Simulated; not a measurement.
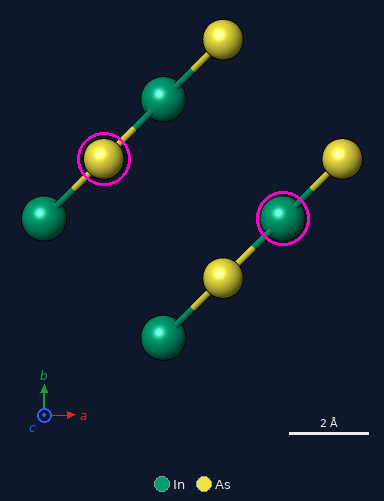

Perfect InAs. The picture is a ball-and-stick view of the atoms within 5.4 Å of one point, in a slice 4.2 Å thick across the line of sight, seen along the c axis.

The calculation used DFT, PBEsol, PAW, plane waves. Settings: plane-wave cutoff 420 eV; k-point mesh 1 × 1 × 1; mesh shifted by (0.25, 0.25, 0.25); no spin polarisation. Fermi-Dirac smearing of 0.01 eV. The axes drawn are those of the host's conventional cell.

An indium atom is taken out (a vacancy) and an arsenic atom is taken out (a vacancy), the two sites 5.0 Å apart at the ringed places, in charge state 0. The supercell has 64 sites, and the atoms are relaxed at the host's cell.

**Predict the relaxed surroundings of the defect.**

Around the empty In site the host had 4 As at 2.64 Å; after relaxation the nearest atoms are 3 As at 2.04 to 2.22 Å. Around the empty As site the host had 4 In at 2.64 Å; after relaxation the nearest atoms are 2 In at 2.16 to 2.23 Å. Of the host's atoms, an arsenic atom moves furthest from its site, by 0.61 Å.

The relaxed defect, seen from the same direction:

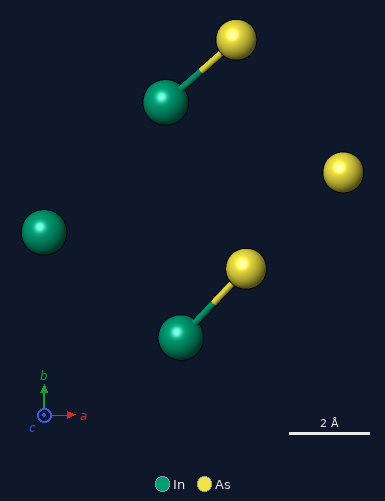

Cost: the PBEsol relaxation behind this (62 atoms in its input) took 14 s (wall time) on one NVIDIA GB200 GPU, with 8 threads of Arm Neoverse V2. Command: `dft run in.yaml --threads 8 --pin off --max-ram 118750MiB --runs-dir r --events-out ev --progress --plain --backend cuda --devices 0, --max-vram 170GiB`. The machine was shared, so the time is rough. The program was a development build.
